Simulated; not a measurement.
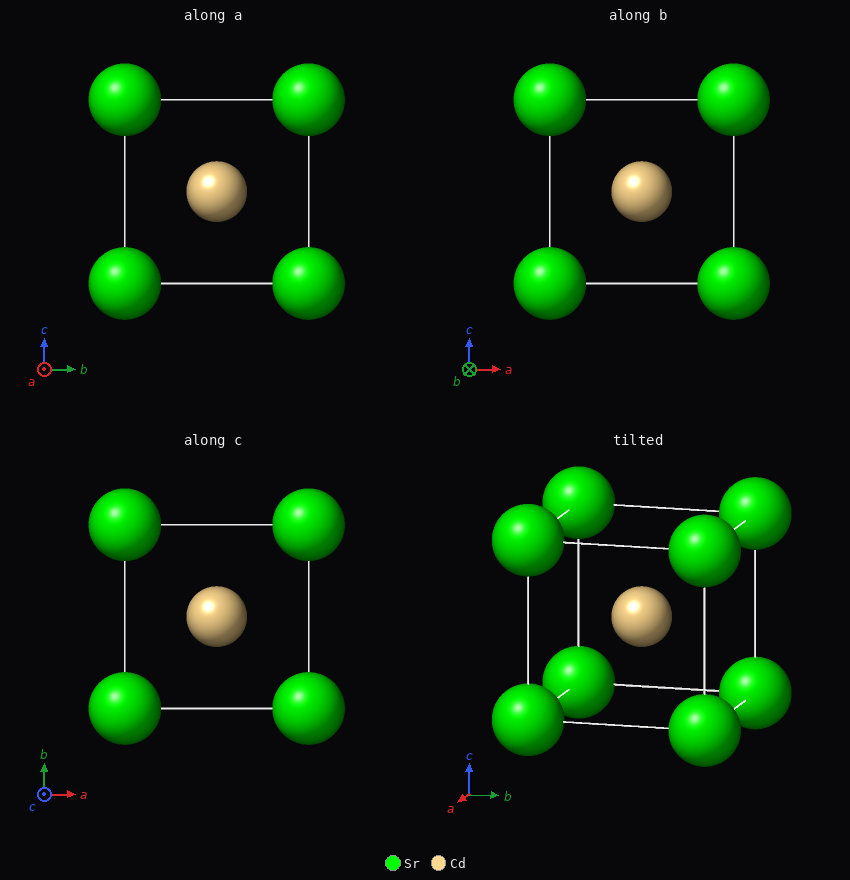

A spheres-only rendering, viewed along the a axis, along the b axis, along the c axis and slightly off an axis. The frame is the conventional unit cell; atoms at its boundary are shown with their periodic copies.

Lattice parameters: a = 4.0163 Å, b = 4.0163 Å, c = 4.0163 Å, α = 90.000°, β = 90.000°, γ = 90.000°.

### Write the structure as a CIF with its space group and independent sites.

```cif
data_structure
_symmetry_space_group_name_H-M 'P m -3 m'
_symmetry_Int_Tables_number 221
_cell_length_a 4.0163
_cell_length_b 4.0163
_cell_length_c 4.0163
_cell_angle_alpha 90.000
_cell_angle_beta 90.000
_cell_angle_gamma 90.000
_cell_volume 64.79
loop_
_atom_site_label
_atom_site_type_symbol
_atom_site_symmetry_multiplicity
_atom_site_Wyckoff_symbol
_atom_site_fract_x
_atom_site_fract_y
_atom_site_fract_z
_atom_site_occupancy
Sr1 Sr 1 a 0.0000 0.0000 0.0000 1
Cd1 Cd 1 b 0.5000 0.5000 0.5000 1
```

Starting structure: a structure type known for this compound. Earlier steps of the study may have refined or changed the cell and positions. It was the input of a calculation with the program.

Time and hardware: the PBE single point behind this (2 atoms in its input) took 0.91 s on 2 threads of Intel Xeon Platinum 8375C (Ice Lake), with a peak memory of 0.4 GiB. Command: `dft run input.yaml --threads 2 --pin off --max-ram 2662MiB --backend cpu --events-out ev --progress --plain --runs-dir out`. The host was shared with other jobs. The program was a development build.
